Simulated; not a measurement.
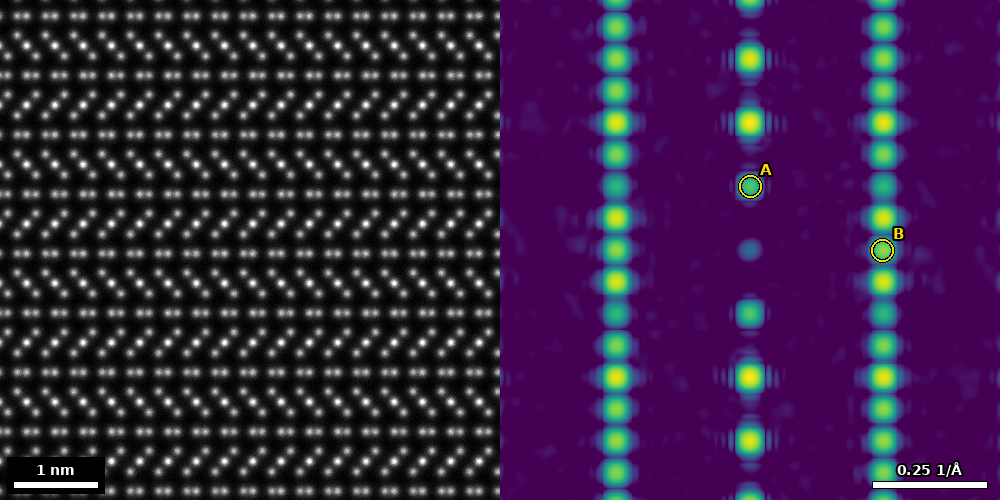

iDPC-like image of a crystal. Simulated as the projected potential of neutral atoms (B = 0.5 Å²) blurred by a 0.55 Å probe, the thin-sample limit of integrated differential phase contrast. Shot noise was added.

The right panel is the modulus of the image's Fourier transform on a logarithmic scale.

Which lattice spacings do the marked spots stand for, and what angle do A and B enclose?

A: 7.1 Å, B: 3.4 Å; A and B enclose about 90°.

The crystal is InGaAs₃ (P6_3/mmc, No. 194) along [100]; the spots are (0 0 -2) and (0 -1 0). Structure: coordinates from a relaxation (final pressure about 26 GPa) with the program, DFT, PAW plane waves, pbesol; the starting structure was generated, so it need not be a known form of this composition.

The run behind this (10 atoms in its input) took 90 s of wall time on 2 threads of Arm Neoverse V2. The host was shared, so the time is rough. The program was a development build.
